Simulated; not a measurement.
**CrW: density-of-states calculation (part 2 of 2)**

Continued. System: CrW (16 atoms in the cell). Method: DFT r2SCAN, scalar-relativistic, plane waves, PAW, spin-polarised; cutoff 500 eV, 4×4×5 k-mesh, Gaussian smearing of 0.1 eV, collinear spins. The structure was built on a prototype by a generator; it need not be a known phase. It belongs to a series of runs on one base structure; here: elements placed on the bcc lattice with unlike neighbours, relaxed.

Geometry of the input (Å; fractional positions):
```
6.0638  -0.0029  0.0033
-0.0029  6.0619  0.0028
0.0033  0.0028  6.0614
Cr 0.9986  0.0004  0.0011
Cr 0.5007  0.0005  0.0009
Cr 0.9988  0.0005  0.4991
Cr 0.5005  0.4985  0.0011
Cr 0.5008  0.0007  0.4990
Cr 0.7479  0.2478  0.2519
Cr 0.9986  0.4985  0.4992
Cr 0.5007  0.4987  0.4991
W  0.9978  0.4977  0.0020
W  0.2535  0.2470  0.2527
W  0.2524  0.7523  0.2527
W  0.2524  0.2470  0.7474
W  0.7471  0.7534  0.2527
W  0.7471  0.2470  0.7463
W  0.2521  0.7520  0.7477
W  0.7471  0.7522  0.7474
```

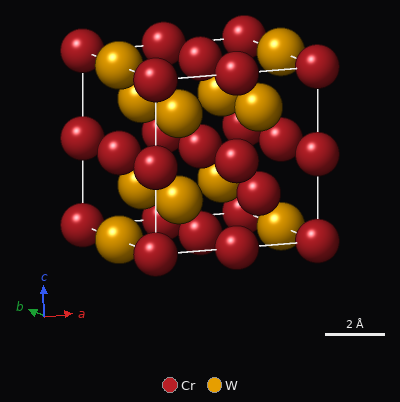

Figure 1. The structure as given in the input (spheres-only view of the cell of the calculation, seen slightly off an axis). An atom can appear more than once, as a periodic image.

Output, continued:
```
--- Per-component energies (eV) ---
  E_band       = -2086.998630
  E_kinetic    = 6351.717044
  E_local      = -14757.388121  (includes V_loc(G=0)·N_el)
  E_nonlocal   = 639.608254
  E_hartree    = 6096.782576
  E_xc         = -3095.941203
  E_vxc        = -3685.378022  (∫ρ·V_xc dr)
  E_paw        = -78364.001257  (= ΣΔE_a)
  E_vpaw       = -3038.130225  (= ΣTr[D̂ρ^β])
  E_aug_tail   = 0.001280  (compensation charges beyond the density's cutoff)
  E_vtau       = 209.016024  (kinetic-family band-sum trace: ∫τ·v_τ [+ j·A + Jᵃ·Aᵃ] dr)
  E_ewald      = -27101.224336
  E_core_change = -6.882209  (= ΣΔE_core)
  E_smearing   = -0.037271  (= −TS)
  E_closure    = -0.000000  (closes the sum)
  Σ components = -110237.365244   (vs F -110237.365244, Δ=0.00e0)
--- Forces (eV/Å), atoms counted from 1 ---
  atom   1  Cr     0.03350672    -0.04176381    -0.02898354
  atom   2  Cr    -0.02670838    -0.02626024    -0.03336754
  atom   3  Cr     0.03704239    -0.02530717     0.02217672
  atom   4  Cr    -0.04209177     0.03219929    -0.02884879
  atom   5  Cr    -0.01889542    -0.01983046     0.01304505
  atom   6  Cr    -0.00980890    -0.00821762     0.01040591
  atom   7  Cr     0.03484354     0.03361850     0.03384180
  atom   8  Cr    -0.02606503     0.03742035     0.02232905
  atom   9  W      0.03008476     0.03049770    -0.02303397
  atom  10  W      0.00050286     0.00208466     0.00196542
  atom  11  W      0.00172153     0.00146200     0.00827290
  atom  12  W     -0.00153722    -0.00669150    -0.00000976
  atom  13  W      0.00265908     0.00020129     0.00059218
  atom  14  W     -0.00180882    -0.00103567    -0.00124452
  atom  15  W     -0.00685780    -0.00669310     0.00360820
  atom  16  W     -0.00660299    -0.00169794    -0.00073067
  max |Σ_I F_I| component: 1.84e-5 eV/Å
--- Stress (GPa, compression-positive) ---
       -0.906954      -0.070588       0.044840
       -0.070588      -0.807294       0.058881
        0.044840       0.058881      -0.488020
  P = ⅓ Tr σ = -0.7341 GPa (-7.341 kbar)
--- Band table (eV; the first three rows and the last of 84) ---
  k-point 0 ↑: bands = ["-55.2114", "-55.1762", "-55.1544", "-55.1506", "-55.1280", "-55.1084", "-55.1069", "-55.1023", "-54.6117", "-53.2899", "-53.2190", "-53.2171", "-53.2121", "-53.1542", "-53.1535", "-53.1501", "-25.3517", "-25.3505", "-25.3256", "-23.5083", "-23.5081", "-23.4508", "-23.4453", "-23.4210", "-23.4203", "-23.3929", "-23.3925", "-23.3716", "-23.3357", "-23.3348", "-23.3338", "-23.2922", "-23.2917", "-23.2915", "-23.2885", "-23.2822", "-23.2820", "-23.2328", "-23.2320", "-23.2238", "-19.1902", "-19.1876", "-19.1215", "-19.0277", "-19.0261", "-19.0079", "-18.9619", "-18.9615", "-18.9274", "-18.8153", "-18.8068", "-18.8054", "-18.6697", "-18.6608", "-18.6602", "-18.6337", "-18.6308", "-18.6263", "-18.6130", "-18.6059", "-18.6052", "-18.0621", "-18.0064", "-18.0059", "11.3502", "14.8762", "14.8817", "14.9285", "14.9326", "14.9537", "15.0141", "15.2206", "15.2211", "15.4464", "15.6856", "15.6913", "16.6285", "16.7731", "16.7743", "17.0778", "17.0867", "17.0941", "17.6319", "17.6333", "17.6876", "17.8138", "17.9759", "17.9856", "17.9874", "17.9984", "18.0013", "18.9376", "18.9487", "18.9514", "19.1857", "19.1880", "19.4446", "19.5558", "19.5587", "19.5649", "20.0489", "20.0671", "20.0710", "20.2475", "20.2681", "20.2706", "20.6834", "20.6863", "20.6978", "20.7390", "20.7661", "20.7691", "21.2750", "21.2771", "21.4533", "21.4851", "21.6188", "21.6247", "21.6678", "21.6720", "21.7183", "21.7200", "21.8547", "22.0998", "22.1506", "22.1523"]
  k-point 1 ↑: bands = ["-55.2110", "-55.1743", "-55.1537", "-55.1515", "-55.1285", "-55.1090", "-55.1072", "-55.1032", "-54.6117", "-53.2899", "-53.2189", "-53.2168", "-53.2124", "-53.1543", "-53.1532", "-53.1504", "-25.3517", "-25.3502", "-25.3255", "-23.5076", "-23.5022", "-23.4434", "-23.4418", "-23.4181", "-23.4148", "-23.3953", "-23.3916", "-23.3719", "-23.3415", "-23.3355", "-23.3315", "-23.3003", "-23.2958", "-23.2918", "-23.2902", "-23.2834", "-23.2832", "-23.2349", "-23.2315", "-23.2253", "-19.2069", "-19.1788", "-19.1075", "-19.0170", "-19.0024", "-18.9832", "-18.9591", "-18.9393", "-18.9219", "-18.8131", "-18.8079", "-18.8060", "-18.6997", "-18.6789", "-18.6656", "-18.6493", "-18.6430", "-18.6291", "-18.6259", "-18.6113", "-18.6070", "-18.0628", "-18.0098", "-18.0002", "11.5916", "14.3838", "14.9973", "15.0584", "15.0595", "15.1013", "15.1430", "15.3216", "15.3729", "15.5791", "15.8021", "15.8148", "16.5749", "16.6294", "16.8533", "16.8719", "17.1364", "17.1385", "17.4231", "17.6726", "17.6853", "17.7899", "17.9189", "18.0060", "18.0269", "18.0526", "18.1381", "18.5641", "18.8310", "19.0086", "19.0668", "19.0905", "19.3703", "19.6169", "19.6367", "19.7424", "19.8617", "20.0011", "20.0251", "20.0421", "20.1167", "20.2278", "20.4369", "20.6217", "20.6563", "20.7153", "20.7767", "20.8211", "20.8886", "20.9708", "21.0409", "21.0537", "21.1654", "21.1786", "21.2507", "21.6566", "21.8786", "22.0684", "22.2259", "22.2674", "22.3427", "22.4526"]
  k-point 2 ↑: bands = ["-55.2103", "-55.1702", "-55.1541", "-55.1526", "-55.1289", "-55.1102", "-55.1078", "-55.1045", "-54.6115", "-53.2898", "-53.2187", "-53.2160", "-53.2131", "-53.1544", "-53.1524", "-53.1513", "-25.3516", "-25.3498", "-25.3252", "-23.5064", "-23.4925", "-23.4319", "-23.4276", "-23.4131", "-23.4127", "-23.3997", "-23.3898", "-23.3667", "-23.3519", "-23.3353", "-23.3250", "-23.3214", "-23.3099", "-23.2923", "-23.2917", "-23.2847", "-23.2836", "-23.2377", "-23.2305", "-23.2278", "-19.2305", "-19.1611", "-19.0922", "-18.9988", "-18.9705", "-18.9607", "-18.9121", "-18.8930", "-18.8688", "-18.8147", "-18.8079", "-18.8056", "-18.7750", "-18.7504", "-18.7361", "-18.6604", "-18.6511", "-18.6259", "-18.6235", "-18.6159", "-18.6113", "-18.0660", "-18.0143", "-17.9909", "12.2651", "13.3211", "15.1588", "15.1985", "15.3944", "15.5244", "15.5493", "15.5638", "15.6183", "16.0514", "16.0946", "16.1844", "16.2511", "16.2960", "16.3612", "16.7341", "16.7754", "17.2475", "17.2551", "17.4605", "17.6421", "17.6436", "18.2373", "18.2654", "18.3413", "18.3569", "18.3872", "18.5811", "18.8401", "18.9331", "18.9548", "19.1223", "19.1396", "19.1978", "19.2720", "19.3172", "19.5198", "19.5279", "19.6900", "19.7140", "19.8139", "19.8610", "19.9302", "19.9466", "20.2070", "20.2596", "20.2655", "20.6958", "20.7465", "21.2149", "21.3148", "21.3264", "21.4029", "21.6982", "21.8664", "21.9093", "21.9323", "22.0144", "22.0663", "22.1240", "22.2402", "22.5164"]
  k-point 41 ↓: bands = ["-54.9408", "-54.9337", "-54.9271", "-54.9029", "-54.8929", "-54.8912", "-54.8902", "-54.7369", "-54.4535", "-54.4490", "-54.4478", "-54.3762", "-54.3712", "-54.3700", "-54.3210", "-52.5180", "-24.6539", "-24.6511", "-24.6488", "-24.5961", "-24.5947", "-24.5941", "-24.5847", "-24.5816", "-24.5784", "-24.5757", "-24.5750", "-24.5704", "-24.5319", "-24.5212", "-24.5190", "-24.5149", "-24.5149", "-24.5096", "-24.5085", "-24.4740", "-24.4725", "-22.6682", "-22.5964", "-22.5940", "-19.0187", "-19.0119", "-18.8978", "-18.5445", "-18.5248", "-18.5236", "-18.5156", "-18.5041", "-18.4981", "-18.4968", "-18.4936", "-18.4859", "-18.4800", "-18.4523", "-18.4503", "-18.4447", "-18.4394", "-18.4331", "-18.4178", "-18.4151", "-18.4099", "-18.0955", "-17.9917", "-17.9866", "14.4360", "14.7136", "14.7463", "14.9133", "15.4286", "15.4812", "15.4893", "15.7961", "16.8836", "17.0575", "17.1769", "17.2806", "17.3399", "17.3830", "17.3938", "17.4708", "17.5291", "17.5517", "17.6085", "17.6308", "17.6403", "17.7066", "17.7487", "17.7814", "17.8020", "17.8598", "17.9086", "17.9346", "17.9695", "18.0021", "18.0209", "18.0529", "18.1014", "18.1326", "18.1335", "18.1532", "18.1606", "18.1865", "18.2108", "18.2449", "18.2481", "18.2686", "18.2900", "18.4912", "18.5816", "18.8905", "18.8957", "18.9284", "22.0853", "22.1129", "22.1417", "22.1504", "22.1764", "22.1813", "22.2176", "22.2430", "22.2809", "22.2928", "22.3046", "22.3170", "22.3296", "22.3499"]
--- Löwdin populations: 16 sites ---
  site symbol       q [e]    m [muB]
     0     Cr     13.9395    -1.0725
     1     Cr     13.9681    -0.9695
     2     Cr     13.9693    -0.9614
     3     Cr     13.9396    -1.0720
     4     Cr     13.9887    -0.8600
     5     Cr     13.7645     2.2237
     6     Cr     13.9386    -1.0776
     7     Cr     13.9693    -0.9611
     8      W     13.9246    -0.3263
     9      W     13.7998     0.5184
    10      W     13.7680     0.5168
    11      W     13.7674     0.5097
    12      W     13.7998     0.5187
    13      W     13.8000     0.5189
    14      W     13.7600     0.5600
    15      W     13.7674     0.5095
  spilling = 0.009533 (of n_electrons = 224.000000)
```

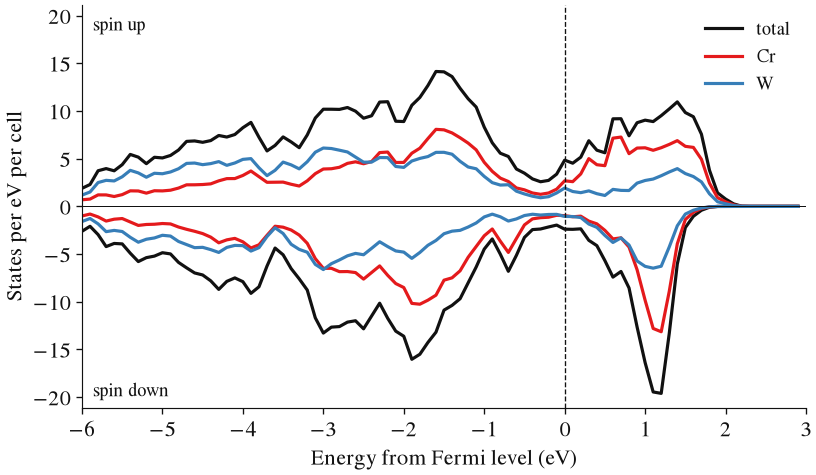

Figure 2. Density of states (projected on Löwdin-orthogonalised atomic shells), with energies from the Fermi level. There are states at the Fermi level: a metal at this level of theory.

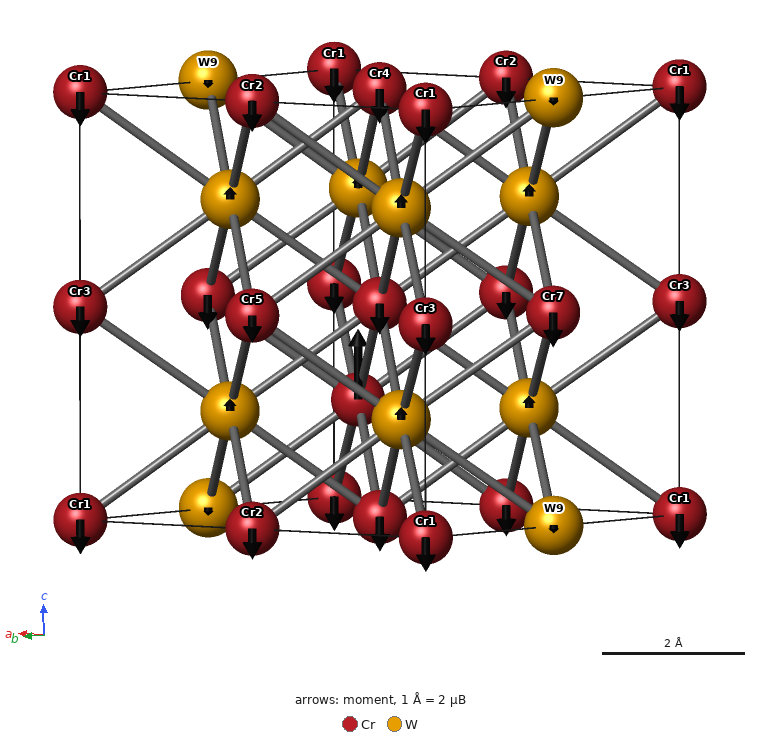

Figure 3. Magnetic moments of the sites as black arrows (ball-and-stick view of the cell of the calculation, seen at an oblique angle; atoms are numbered from 1 in the order of the input); small moments hardly show. The run is collinear, so the axis drawn is arbitrary. Site moments: Cr6 (2.01 μB); Cr7 (−0.99 μB); Cr1, Cr4 (−0.98 μB); Cr2 (−0.88 μB); Cr3, Cr8 (−0.87 μB); Cr5 (−0.78 μB); W15 (0.39 μB), among others. They are counted near the atoms and needn't add up to the moment of the cell.

Key numbers:

- outcome: converged
- space group (tolerance 0.01 Å): R3m (160)
- electrons treated: 224
- free energy: −110237.3652 eV
- Fermi energy: 20.733 eV
- gap on the k-point mesh: none (metallic)
- net moment of the cell: −1.35 μB
- integrated absolute moment: 12.40 μB
- pressure: −0.73 GPa
- largest force (length of the vector): 0.061 eV/Å
- wall time: 7.1 min (CPU time 28 min)
- peak memory: 2.8 GiB

Notes:

The electronic state found may not be the lowest one. Notes on the run: the state was not tested for a lower one. Spin–orbit coupling is left out, which matters for W.

Hardware: 4 threads of Arm Neoverse V2. The host was shared with other jobs. The program was a development build.
